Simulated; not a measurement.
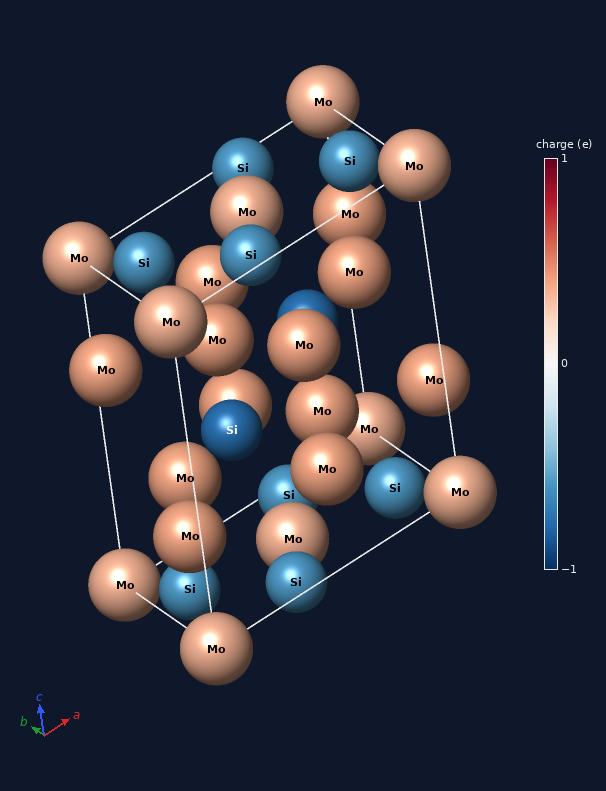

Shown here is a spheres-only view of the crystal, taken slightly off an axis. Thin lines show the simulation cell, with boundary atoms drawn in all their periodic places. The atoms of this Si3Mo5 cell are coloured by their Bader charge.

The numbers come from DFT, PAW plane waves, r2SCAN, using cutoff 500 eV, a 6×6×6 sampling of the Brillouin zone, Fermi-Dirac smearing of 0.1 eV, no spin polarisation. The pressure of the cell is -15 GPa.

### Who donates electrons here and who accepts them?

Most positive: Mo; most negative: Si. Charges: about Si -0.7 to -0.6 e; Mo +0.3 to +0.4 e.

This is a generated cell, made by putting these elements into a known structure type (the compound may or may not exist in this form), not relaxed. It went into a calculation with the program.

At this level of theory the cell isn't at rest (stretched, at -15 GPa and force components up to 1.1 eV/Å), so its distances can differ from those at equilibrium, the more so the softer the solid.

Cost: the run behind this (16 atoms in its input) took 5.7 min (wall time) on one thread (processor not recorded). Command: `dft run input.yaml --threads 1 --pin off --max-ram 2560MiB --backend cpu --events-out ev --progress --plain --runs-dir out`. The program was a development build.
